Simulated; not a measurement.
Si23O49: several calculations on one system

### Relaxation

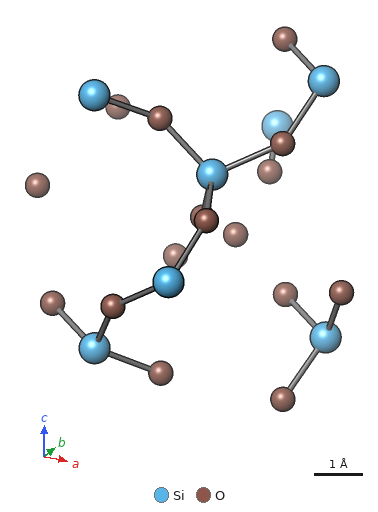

Starting structure of a defect cell of composition Si$_{23}$O$_{49}$ (cell charge +2). A ball-and-stick model of the atoms within 4.2 Å of the atom that moves most (axes of the cell of the calculation, reduced to other axes (origin shifted)), seen slightly off an axis. Lengths and directions refer to the drawn axes.

The calculation used DFT, PBEsol, PAW, plane waves.

Settings: plane-wave cutoff 420 eV; k-point mesh 1 × 1 × 1; mesh shifted by (0.25, 0.25, 0.25); no spin polarisation; atoms relaxed in a fixed cell; force threshold 0.03 eV/Å; at most 80 steps.

```xyz
72
Lattice="9.9016 0.0000 0.0000 -4.9508 8.5751 0.0000 0.0000 0.0000 10.8859" Properties=species:S:1:pos:R:3 pbc="T T T"
Si    2.3672    0.0015    1.7913
Si   -2.6083    8.5441    7.2724
Si   -0.1370    4.2423    1.7939
Si   -0.1392    4.2909    7.2839
Si    7.2773    0.0207    1.8274
Si    2.3130    8.5475    7.3030
Si    4.8294    4.2828    1.8304
Si    4.7881    4.2905    7.2463
Si   -1.1372    1.9994    3.6107
Si    8.7255    1.9801    9.0840
Si    6.2669    6.2918    3.6052
Si   -3.6245    6.3166    9.0827
Si    3.7715    2.0250    3.6149
Si    3.7829    2.0446    9.0808
Si    1.3407    6.3253    3.6392
Si    1.2588    6.3301    9.1073
Si    1.3557    2.2568   10.8764
Si   -1.1599    6.5653   10.8729
Si   -1.1614    6.5517    5.4304
Si    6.2232    2.2908   10.8837
Si    6.2652    2.2682    5.4031
Si    3.7652    6.5673   10.8448
Si    3.7725    6.5565    5.4547
O     1.2803    2.2235    5.4337
O     1.3764    1.1286    1.1699
O     1.4072    1.1057    6.6194
O    -1.0873    5.4310    1.1446
O    -1.0850    5.4481    6.6403
O     6.3116    1.1774    1.1533
O     6.3203    1.1593    6.6190
O     3.8638    5.4410    1.1524
O     3.8850    5.4577    6.5454
O     3.2743    0.6383    2.9738
O     3.3151    0.6218    8.4302
O     0.7879    4.9165    2.9679
O     0.7932    4.9182    8.4407
O     8.1877    0.6386    2.9670
O     8.1939    0.5964    8.4197
O     5.7595    4.9469    2.9791
O     5.7633    4.9581    8.4321
O     2.7356    2.5271    4.7704
O     2.7855    2.5381   10.2422
O     0.3230    6.7958    4.8031
O     0.2903    6.8273   10.2453
O     7.7269    2.5117    4.8202
O     7.7195    2.5094   10.2311
O     5.2462    6.7855    4.7884
O     5.2544    6.7986   10.2411
O     0.3146    1.7566    4.2634
O     0.3072    1.7681    9.6986
O    -2.1303    6.0893    4.2571
O    -2.1604    6.0959    9.6767
O     5.2528    1.7329    4.2701
O     5.2827    1.7617    9.7275
O     2.7887    6.0959    4.2924
O     2.7470    6.0518    9.7089
O    -1.1167    3.1228    2.4597
O    -1.0840    3.1540    7.9101
O    -3.5587    7.4619    2.4697
O    -3.6341    7.4424    7.8858
O     3.8569    3.1360    2.4605
O     3.8460    3.1197    7.9081
O     1.4229    7.4024    2.4751
O     1.3797    7.4785    7.8793
O     0.8285    3.6564    0.6539
O     0.7756    3.6697    6.0803
O    -1.6798    7.9485    0.6656
O    -1.6949    7.9403    6.0887
O     5.7512    3.6734    0.6434
O     5.7438    3.6205    6.1110
O     3.2544    7.9776    0.6338
O     3.2526    7.9674    6.1090
```

> What does the optimiser find from here?

Over 10 geometry steps the energy falls by 3.083 eV per cell of the calculation. The largest force component goes from 3.4 to 0.024 eV/Å. The atom that moves furthest is O41 (0.61 Å roughly along [2 −1 −2]). By element the largest moves are O 0.61 Å, Si 0.17 Å. The cell doesn't change. Near-neighbour distances that change, for instance: O24–O66 1.663 → 2.041 Å, O24–O41 1.628 → 2.000 Å, O24–O26 1.634 → 1.379 Å, O24–O49 1.587 → 1.380 Å. Among the angles between lasting bonds that change: O41–Si13–O53 110.1° → 93.0°, O41–Si13–O61 109.3° → 119.6°, O33–Si13–O53 106.5° → 113.0°.

After the run, drawn alike:

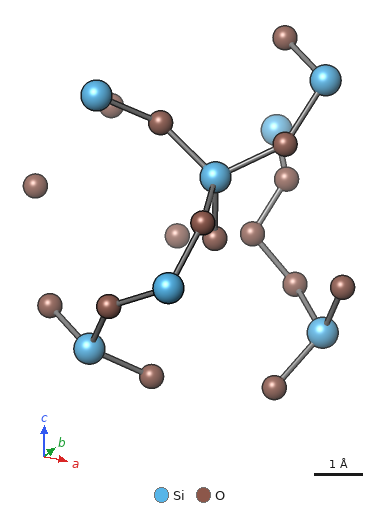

Limits of the set-up: the cell is charged, on a uniform background, and energies carry no finite-size correction.

### Relaxation

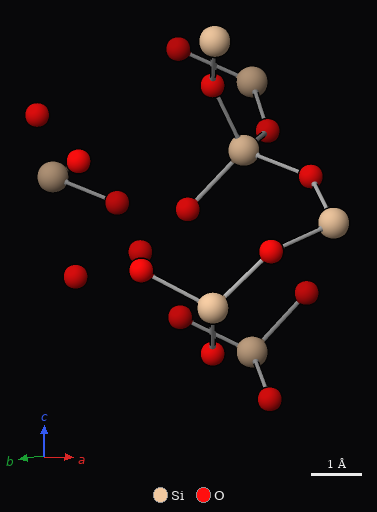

Starting structure of a defect cell of composition Si₂₃O₄₉ (cell charge −1). A ball-and-stick model of the atoms within 4.2 Å of the atom that moves most (axes of the cell of the calculation, reduced to other axes (origin shifted)), seen from a free direction. Lengths and directions refer to the drawn axes.

Method: DFT, PBEsol, PAW, plane waves.

(plane-wave cutoff 420 eV; k-point mesh 1 × 1 × 1; mesh shifted by (0.25, 0.25, 0.25); collinear spin; atoms relaxed in a fixed cell; force threshold 0.03 eV/Å; at most 80 steps)

```
CELL_PARAMETERS angstrom
9.90164 0.00000 0.00000
-4.95082 8.57507 0.00000
0.00000 0.00000 10.88588
ATOMIC_POSITIONS crystal
Si 0.23916 0.00017 0.16455
Si 0.23478 0.99639 0.66806
Si 0.23353 0.49472 0.16479
Si 0.23614 0.50039 0.66912
Si 0.73617 0.00242 0.16787
Si 0.73199 0.99678 0.67087
Si 0.73746 0.49945 0.16815
Si 0.73374 0.50035 0.66566
Si 0.00173 0.23316 0.33168
Si 0.99668 0.23092 0.83447
Si 0.99978 0.73373 0.33119
Si 0.00226 0.73662 0.83436
Si 0.49897 0.23615 0.33207
Si 0.50126 0.23844 0.83419
Si 0.50423 0.73764 0.33431
Si 0.49623 0.73820 0.83662
Si 0.26851 0.26318 0.99913
Si 0.26567 0.76562 0.99881
Si 0.26472 0.76404 0.49885
Si 0.76207 0.26714 0.99980
Si 0.76500 0.26451 0.49634
Si 0.76319 0.76586 0.99623
Si 0.76329 0.76460 0.50108
O 0.25894 0.25930 0.49915
O 0.20481 0.13162 0.10746
O 0.20659 0.12895 0.60807
O 0.20686 0.63334 0.10515
O 0.20809 0.63535 0.60999
O 0.70609 0.13731 0.10595
O 0.70591 0.13519 0.60803
O 0.70747 0.63451 0.10586
O 0.71059 0.63646 0.60127
O 0.36790 0.07444 0.27318
O 0.37106 0.07251 0.77441
O 0.36624 0.57335 0.27264
O 0.36688 0.57355 0.77538
O 0.86413 0.07447 0.27256
O 0.86231 0.06955 0.77345
O 0.87012 0.57689 0.27367
O 0.87115 0.57820 0.77459
O 0.42363 0.29470 0.43822
O 0.42931 0.29599 0.94087
O 0.42887 0.79250 0.44122
O 0.42741 0.79618 0.94116
O 0.92682 0.29291 0.44279
O 0.92594 0.29264 0.93985
O 0.92548 0.79131 0.43987
O 0.92707 0.79283 0.94077
O 0.13420 0.20485 0.39164
O 0.13412 0.20619 0.89093
O 0.13992 0.71012 0.39107
O 0.13725 0.71088 0.88892
O 0.63154 0.20209 0.39226
O 0.63624 0.20545 0.89358
O 0.63709 0.71088 0.39431
O 0.63030 0.70574 0.89188
O 0.06931 0.36417 0.22595
O 0.07442 0.36781 0.72664
O 0.07569 0.87018 0.22687
O 0.06694 0.86791 0.72441
O 0.57237 0.36571 0.22602
O 0.57033 0.36382 0.72646
O 0.57532 0.86325 0.22737
O 0.57540 0.87212 0.72381
O 0.29687 0.42639 0.06006
O 0.29230 0.42795 0.55855
O 0.29382 0.92693 0.06115
O 0.29181 0.92597 0.55932
O 0.79503 0.42838 0.05911
O 0.79120 0.42222 0.56137
O 0.79383 0.93033 0.05822
O 0.79306 0.92913 0.56118
```

> Predict the outcome.

O41 moves most: 0.72 Å along [1 −3 −2]. By element the largest moves are O 0.72 Å, Si 0.22 Å. The cell doesn't change. Among the contacts that change: O24–O41 1.628 → 2.314 Å, O24–O66 1.663 → 2.312 Å, O24–O26 1.634 → 1.432 Å, O24–O49 1.587 → 1.431 Å. Bond angles that change, for instance: Si13–O53–Si21 141.9° → 125.3°, O41–Si13–O61 109.3° → 118.0°, O33–Si13–O61 109.1° → 102.2°. Over 23 geometry steps the energy falls by 4.467 eV per cell of the calculation. Largest force component: 3.6 eV/Å at the start, 0.027 eV/Å at the end. The forces were under the threshold at step 21 (counted from 0), but the run went on from there. Cost: 41 s on 1 × NVIDIA GB300 Max-Q with 8 threads of Arm Neoverse-V2, peak memory 1.9 GiB.

Step by step:

```tsv
step	E − E(0), meV/atom	largest force component, eV/Å
0	0.00	3.5737
1	-23.37	2.1967
2	-42.74	1.2323
3	-49.99	0.7792
4	-52.91	0.5725
5	-53.72	0.2649
6	-54.98	0.3993
7	-55.78	0.4472
8	-56.59	0.3109
9	-57.89	0.2895
10	-58.29	0.2483
11	-58.39	0.2061
12	-58.58	0.1420
13	-58.68	0.1654
14	-59.06	0.3637
15	-59.52	0.7324
16	-60.06	0.3605
17	-60.68	0.2773
18	-60.90	0.1805
19	-61.46	0.2113
20	-61.77	0.2763
21	-62.02	0.0278
22	-62.03	0.0514
23	-62.04	0.0270
```

The end point in the same view:

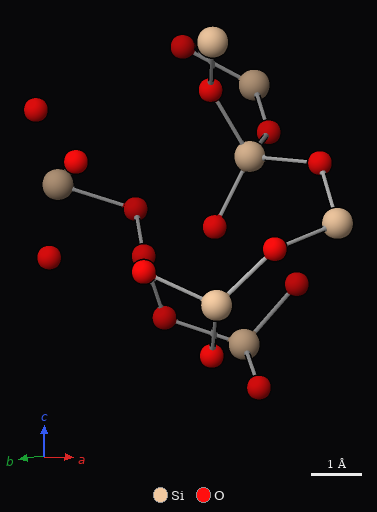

Limits of the set-up: the cell is charged, on a uniform background, and energies carry no finite-size correction.

### Defect

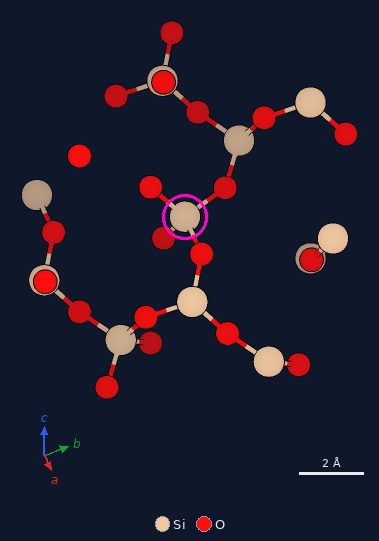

Perfect SiO2. The picture is a ball-and-stick view of the atoms within 6.0 Å of one point, in a slice 3.4 Å thick across the line of sight, seen from a free direction.

These are results of an electronic-structure code, DFT, PBEsol, PAW, plane waves, not measurements. (plane-wave cutoff 420 eV; k-point mesh 1 × 1 × 1; mesh shifted by (0.25, 0.25, 0.25); collinear spin) Fermi-Dirac smearing of 0.01 eV. A uniform background neutralises the charged cell. The axes drawn are those of the host's conventional cell.

A silicon atom is replaced by oxygen at the ringed place, in charge state +1. The supercell has 72 sites, and the atoms are relaxed at the host's cell.

Q: Predict the relaxed surroundings of the defect.

A: In the host the Si atom has 4 O at 1.62 Å; the O atom ends with 2 O at 1.37 to 1.38 Å. Of the host's atoms, an oxygen atom moves furthest from its site, by 0.58 Å. The O atom itself moves about 0.59 Å from where it was put, the exact value depending on how a shift of the host is counted. The cell's net moment is 1.00 μB.

The relaxed defect, seen from the same direction:

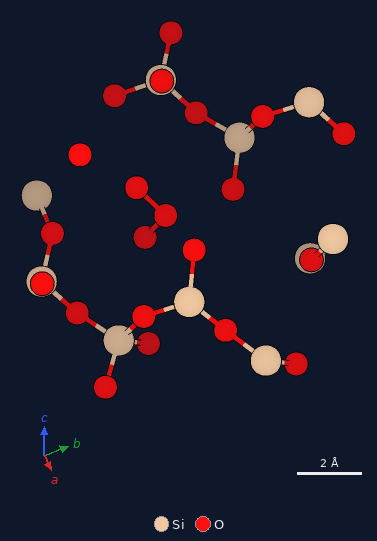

Limits of the set-up: the cell is charged, on a uniform background, and energies carry no finite-size correction.

### Defect

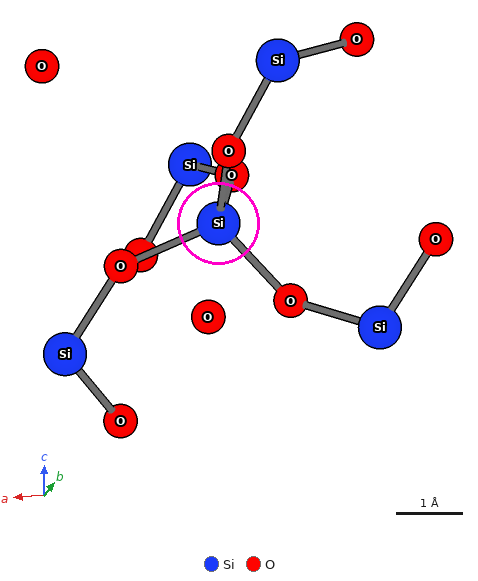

Perfect SiO$_{2}$. Style: ball-and-stick. Shown: the atoms within 3.8 Å of one point, from a free direction.

All numbers below come from DFT, PBEsol, PAW, plane waves. Set-up: plane-wave cutoff 420 eV; k-point mesh 1 × 1 × 1; mesh shifted by (0.25, 0.25, 0.25); collinear spin. Fermi-Dirac smearing of 0.01 eV. A uniform background neutralises the charged cell. The axes drawn are those of the host's conventional cell.

A silicon atom is replaced by oxygen at the ringed place, in charge state +3. The supercell has 72 sites, and the atoms are relaxed at the host's cell.

> How do the neighbours respond?

In the host the Si atom has 4 O at 1.62 Å; the O atom ends with 2 O at 1.35 Å. Of the host's atoms, an oxygen atom moves furthest from its site, by 0.70 Å. The O atom itself moves about 0.73 Å from where it was put, the exact value depending on how a shift of the host is counted. The cell's net moment is 3.00 μB.

The relaxed defect, seen from the same direction:

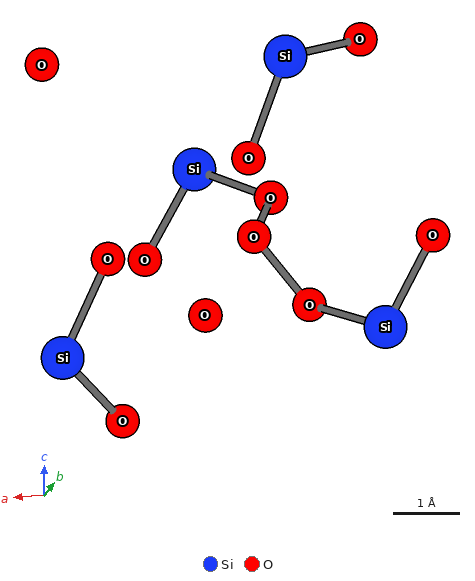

Limits of the set-up: the cell is charged, on a uniform background, and energies carry no finite-size correction.
